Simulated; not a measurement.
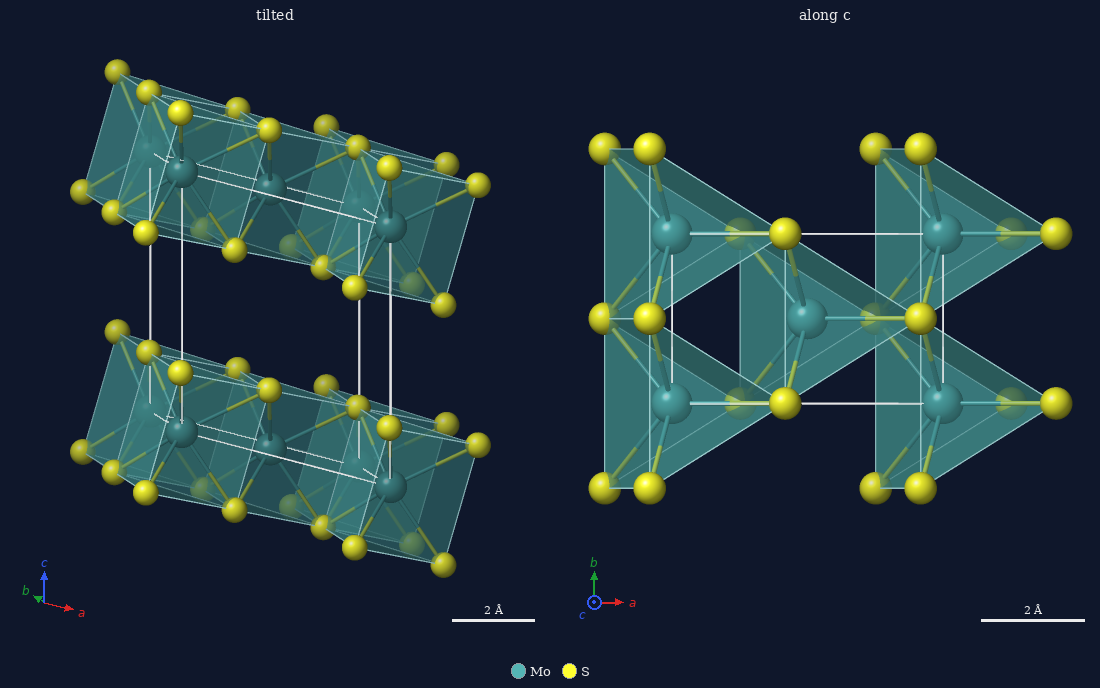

The crystal in a polyhedral representation, seen slightly off an axis and along the c axis. Lines trace the edges of the conventional unit cell. Some atoms of the next cells are drawn as well.

MoS2, space group Cm (No. 8), a = 5.500 Å, b = 3.302 Å, c = 6.460 Å, α = 90.00°, β = 106.49°, γ = 90.00°. It derives from a structure type filled with these elements by a generator (whether the compound takes this form wasn't checked). The cell was then strained or its atoms displaced on purpose. It was run through an electronic-structure code as a DFT input.

This one geometry was computed with an electronic-structure code (DFT, plane waves, PAW) at three levels of theory: r2SCAN, HSE06 and PBE.

Q: Which level gives the highest pressure at this volume, and what does that say about its equilibrium volume?

A: Highest: PBE (-1.2 GPa), which points to the largest equilibrium volume. Lowest, with the smallest volume: HSE06 (-5.8 GPa). Levels within 0.5 GPa of each other can't be told apart.

Q: How does the band gap change with the level of theory?

A: PBE: a gap of 0.61 eV, indirect; r2SCAN: a gap of 0.66 eV, indirect; HSE06: a gap of 1.03 eV, indirect.

Q: Collect the results in a table.

A:
| level | cutoff (eV) | k-mesh of the run's cell | gap (eV) | pressure (GPa) |
| --- | --- | --- | --- | --- |
| r2SCAN | 500 | 10×10×10 | 0.66 | -2.5 |
| HSE06 | 420 | 6×6×6 | 1.03 | -5.8 |
| PBE | 420 | 10×10×10 | 0.61 | -1.2 |

Gaps are taken on the k-mesh, the band path or extra points of each run.

Wall times with 3 atoms in the input: PBE single point, 17 s; r2SCAN single point, 40 s; HSE06 single point, 2.9 min. They ran on 2 threads of Arm Neoverse V1. Launch command: `dft run input.yaml --threads 2 --pin off --max-ram 2211MiB --backend cpu --events-out ev --progress --plain --runs-dir out`. Each time covers all that its run computed. The hosts were shared with other jobs. The program was a development build.
